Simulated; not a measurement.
# Geometry relaxation, with input and output: Ti$_{3}$B$_{4}$ (part 1 of 2)

The run: geometry relaxation of Ti$_{3}$B$_{4}$ (I4/mmm, 7 atoms in the cell). Method and program: DFT PBE, scalar-relativistic, plane waves, PAW, no spin polarisation.

The structure was made by a generator, so it may or may not be a known phase. Figures and captions count atoms from 1; the log counts them from 0 in places.

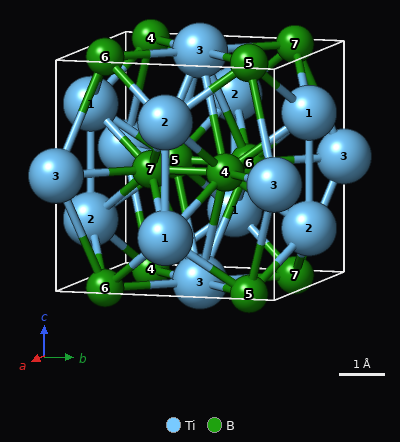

Fig. 1: The starting structure (ball-and-stick view of the cell 2 times as large as that of the calculation, set on its symmetry axes, seen slightly off an axis; atoms are numbered from 1 in the order of the input). An atom can appear more than once, as a periodic image.

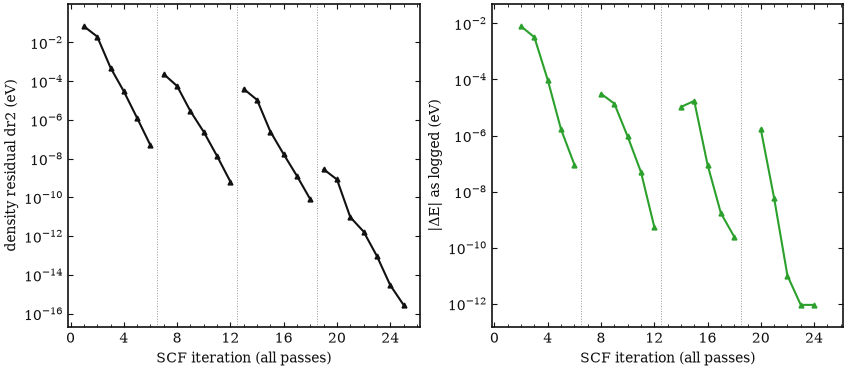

Fig. 2: Convergence of the self-consistent field: density residual dr2 and size of the energy change against the SCF iteration. The dotted lines part the SCF passes of the relaxation: geometry steps, rejected trials and re-solves on a re-selected basis. The passes take 6, 6, 6 and 7 iterations.

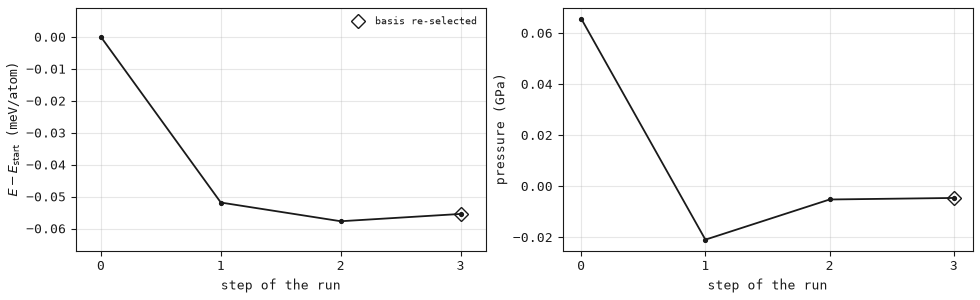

Fig. 3: Progress of the relaxation, step by step (the first geometry is step 0 here and step 1 in the log). Over 2 geometry steps the energy falls by 0.1 meV per atom. The largest force component goes from 0.015 to 0.0031 eV/Å. The pressure goes from 0.07 to 0.00 GPa. No atom moves by more than 0.005 Å relative to the cell. Among the contacts that change: Ti1–Ti2 2.644 → 2.637 Å, Ti3–B4 2.925 → 2.919 Å. The space group stays I4/mmm (No. 139). A last SCF at the same geometry on a re-selected plane-wave basis shifts the energy by +0.0 meV per atom. (Atoms are counted from 1 in the order of the input.)

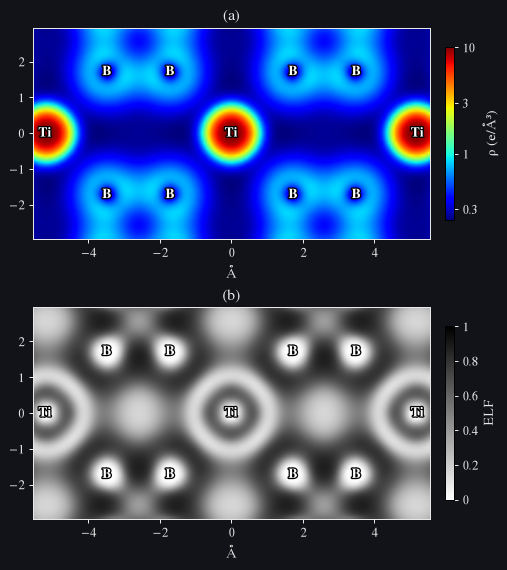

Fig. 4: (a) valence charge density (pseudo); (b) electron localisation function on the (001) plane of the conventional cell. Ti–B (2.43 Å): ρ at the midpoint is about 0.33 e/Å³; the ELF is about 0.30 at the midpoint. Away from the nuclei the density in this plane falls to 0.24 e/Å³ at its lowest. The strong features right at Ti lie inside the PAW spheres (semicore, d or f shells) and say nothing about bonding. The fields are those of the smooth PAW valence density.

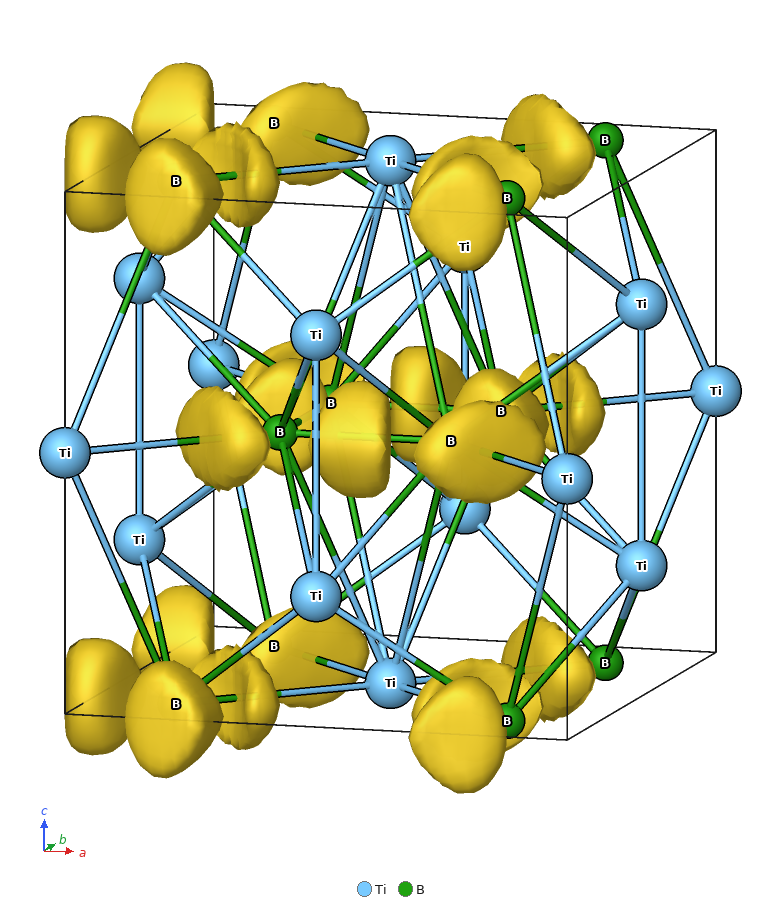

Fig. 5: Isosurface of the ELF at 0.75 (yellow), seen slightly off an axis. Only the valence region is drawn (cores and ρ < 0.01 e/Å³ removed). Sticks mark near contacts. The outline is the cell set on symmetry axes. The ELF exceeds this value in eight regions between bonded B–B atoms (shared pairs) and eight lobes of the valence shell of B pointing towards Ti, counted in one cell of 14 atoms.  Values along the shortest contacts: B–B (1.77 Å): the ELF peaks at about 0.85 between the atoms, which marks a shared electron pair. Ti–B (2.34 Å): the ELF is about 0.20 at the midpoint.

These pictures come from the run below.

Input file:
```yaml
crystal:
  lattice:
    - [-2.5999729887, 2.5999729887, 2.6440409163]
    - [2.5999729887, -2.5999729887, 2.6440409163]
    - [2.5999729887, 2.5999729887, -2.6440409163]
  atoms:
    - { symbol: Ti, position: [0.75, 0.25, 0.5] }
    - { symbol: Ti, position: [0.25, 0.75, 0.5] }
    - { symbol: Ti, position: [0.5, 0.5, 0.0] }
    - { symbol: B, position: [0.1700572017, 0.1700572017, 0.3401144034] }
    - { symbol: B, position: [0.8299427983, 0.8299427983, 0.6598855966] }
    - { symbol: B, position: [0.1700572017, 0.8299427983, 0.0] }
    - { symbol: B, position: [0.8299427983, 0.1700572017, 0.0] }
basis:
  ecutwfc: 420
kpoints:
  mp_grid: { grid: [10, 10, 10] }
hamiltonian:
  xc: pbe
scf:
  occupations: { method: gaussian, width: 0.1 }
output:
  forces: true
  stress: true
  eigenvalues: true
  write_density: true
  write_potential: true
  elf: true
  volumetric_format: npy
relax:
  adjacent_minimum: "off"
  f_tol: 0.01
  max_steps: 80
  cell: { stress_tol: 0.05 }
```

Launched with:
```bash
dft run input.yaml --threads 1 --pin off --max-ram 2560MiB --backend cpu --events-out ev --progress --plain --runs-dir out
```

The program's output:
```
Engine: dft, x86_64-unknown-linux-gnu
Pseudopotentials: kind: paw
Pseudopotential: Ti, paw, valence charge 12, recommended cutoff 420 eV (normal), Ti.paw
Pseudopotential: B, paw, valence charge 3, recommended cutoff 420 eV (normal), B.paw
Functional definition: PBE
  parameter kappa = 0.804
  parameter beta = 0.06672455060314922
  exchange = pbe_x(kappa = kappa, mu = beta*pi^2/3)
  correlation = pbe_c(beta = beta)
Crystal: 7 atoms, lattice volume = 71.493 Å³
Basis set: ecut = 420 eV, 1425 PW (Γ), exchange–correlation on 64×64×64 points (8 copies of the dense FFT grid, shifted against one another)
Bands: 31, of which v1, the nominal top of the filled ones, is band 24 counted from 1 (23 counted from 0)
Symmetry: 16 space group operations
Space group: I4/mmm (ITA 139), of the structure as read, at distance tolerance 4.2e-5 Å
k-points: 102 of 1000
Non-local potential: Ti, projectors of the file, l = 0: 3, l = 1: 2, l = 2: 3, l = 3: 1
Non-local potential: B, projectors of the file, l = 0: 2, l = 1: 2, l = 2: 1
PAW form: soft (Blöchl's): semilocal exchange-correlation on the pseudo side does not see the compensation charge
PAW one-centre angular grid: Ti, 590 points (default); XC on 64 Gauss nodes
PAW one-centre angular grid: B, 110 points (default); XC on 64 Gauss nodes
Initial density: superposition of atomic densities (neutral atoms: chi_scale 0, normalization atom), corrected by the library's trained network
Initial wavefunctions: pseudopotential atomic-orbital guess
Functional: x = pbe(κ = 0.804, μ = 0.2195149727645171), c = pbe(β = 0.06672455060314922)
SCF iter   1: F=—  HF=-8125.950193 eV  |F-HF|=—  |Δ(HF+E_count)|=         —  Δρ=7.41e-3  dr2=6.81e-2  ethr=1.77e-3  ⟨swp⟩=4.4  Hψ=12772  notcnv=0
preconditioner: auto → Kerker (q_TF=auto, 2.553 Å⁻¹)  [metal: Δε(μ)=0.015 eV  Ē_g=5.826 eV  σ=0.100 eV  W_gap=0.08  n_scr=18 (ndim 8)  ℏωp=21.5 eV  f_vac=0.000  D(μ)=3.54/eV (n_scr^D=42)]
SCF iter   2: F=—  HF=-8125.942314 eV  |F-HF|=—  |Δ(HF+E_count)|=   7.88e-3  Δρ=3.96e-3  dr2=1.99e-2  ethr=1.42e-4  ⟨swp⟩=1.0  Hψ=3978  notcnv=0
SCF iter   3: F=—  HF=-8125.939123 eV  |F-HF|=—  |Δ(HF+E_count)|=   3.19e-3  Δρ=6.61e-4  dr2=4.94e-4  ethr=4.15e-5  ⟨swp⟩=2.1  Hψ=3786  notcnv=0
SCF iter   4: F=—  HF=-8125.939026 eV  |F-HF|=—  |Δ(HF+E_count)|=   9.67e-5  Δρ=2.09e-4  dr2=2.95e-5  ethr=1.03e-6  ⟨swp⟩=2.0  Hψ=4008  notcnv=0
SCF iter   5: F=—  HF=-8125.939024 eV  |F-HF|=—  |Δ(HF+E_count)|=   1.66e-6  Δρ=3.75e-5  dr2=1.23e-6  ethr=6.15e-8  ⟨swp⟩=2.0  Hψ=4144  notcnv=0
SCF iter   6: F=-8125.939024 eV  HF=-8125.939024 eV  |F-HF|=1.61e-8  |Δ(HF+E_count)|=   9.23e-8  Δρ=9.11e-6  dr2=4.84e-8  ethr=2.08e-10  ⟨swp⟩=11.3  Hψ=19826  notcnv=0
SCF 1 converged in 6 iterations: F = -8125.939024 eV  dr2 = 4.84e-8
  greatest PAW one-centre occupation: 0.999 electrons in one spin orbital (limit 2), on the Ti atom at site 1 (counted from 0), in its partial waves of l = 0
relax step   1: F+E_penalty+E_count = -8125.93902437 eV  Δ(F+E_penalty+E_count) = +0.000e0 eV  max|allowed force component| = 1.519e-2 eV/Å  Δτ_max = 0.0000 Å  P = +0.066 GPa  Ω = 71.493 Å³  (6 SCF iters, dr2 threshold 1.00e-7 eV, accepted)
Crystal: 7 atoms, lattice volume = 71.497 Å³
Initial density: handed on by an earlier stage of this run
Initial wavefunctions: those handed on with the density
iter 1 solved again at ethr=4.42e-7 eV; its pass at ethr=3.10e-3 eV (dr2=2.12e-4 eV) is discarded
SCF iter   1: F=—  HF=-8125.939432 eV  |F-HF|=—  |Δ(HF+E_count)|=         —  Δρ=4.89e-4  dr2=2.29e-4  ethr=4.42e-7  ⟨swp⟩=2.0  Hψ=15695  notcnv=0
preconditioner: auto → Kerker (q_TF=auto, 2.553 Å⁻¹)  [metal: Δε(μ)=0.007 eV  Ē_g=5.870 eV  σ=0.100 eV  W_gap=0.04  n_scr=18 (ndim 8)  ℏωp=21.5 eV  f_vac=0.000  D(μ)=3.74/eV (n_scr^D=42)]
SCF iter   2: F=—  HF=-8125.939401 eV  |F-HF|=—  |Δ(HF+E_count)|=   3.09e-5  Δρ=2.39e-4  dr2=5.56e-5  ethr=4.42e-7  ⟨swp⟩=1.1  Hψ=3177  notcnv=0
SCF iter   3: F=—  HF=-8125.939388 eV  |F-HF|=—  |Δ(HF+E_count)|=   1.38e-5  Δρ=5.48e-5  dr2=2.80e-6  ethr=1.16e-7  ⟨swp⟩=2.2  Hψ=3919  notcnv=0
SCF iter   4: F=—  HF=-8125.939387 eV  |F-HF|=—  |Δ(HF+E_count)|=   9.28e-7  Δρ=1.67e-5  dr2=2.38e-7  ethr=5.83e-9  ⟨swp⟩=2.0  Hψ=4160  notcnv=0
iter 5 did not close the SCF: its close was put off for the readings that it lacked (scf_convergence_deferred on its scf_iter line)
SCF iter   5: F=-8125.939387 eV  HF=-8125.939387 eV  |F-HF|=5.58e-9  |Δ(HF+E_count)|=   5.00e-8  Δρ=4.40e-6  dr2=1.35e-8  ethr=4.97e-10  ⟨swp⟩=2.0  Hψ=4269  notcnv=0
SCF iter   6: F=-8125.939387 eV  HF=-8125.939387 eV  |F-HF|=3.43e-10  |Δ(HF+E_count)|=  5.52e-10  Δρ=9.56e-7  dr2=6.43e-10  ethr=2.81e-11  ⟨swp⟩=4.6  Hψ=15354  notcnv=0
SCF 2 converged in 6 iterations: F = -8125.939387 eV  dr2 = 6.43e-10
relax step   2: F+E_penalty+E_count = -8125.93938657 eV  Δ(F+E_penalty+E_count) = -3.622e-4 eV  max|allowed force component| = 8.309e-3 eV/Å  Δτ_max = 0.0013 Å  P = -0.021 GPa  Ω = 71.497 Å³  energy of the carried Pulay correction = -3.190e-6 eV  (6 SCF iters, dr2 threshold 2.30e-7 eV, accepted)
Crystal: 7 atoms, lattice volume = 71.484 Å³
iter 1 solved again at ethr=7.95e-8 eV; its pass at ethr=3.10e-3 eV (dr2=3.82e-5 eV) is discarded
```

Timing: the PBE cell relaxation behind this (7 atoms in its input) needed 2 min of wall time on one thread of Intel Xeon at 2.5 GHz (Skylake/Cascade Lake), with a peak memory of 0.5 GiB. The host was shared, and the program was a development build.
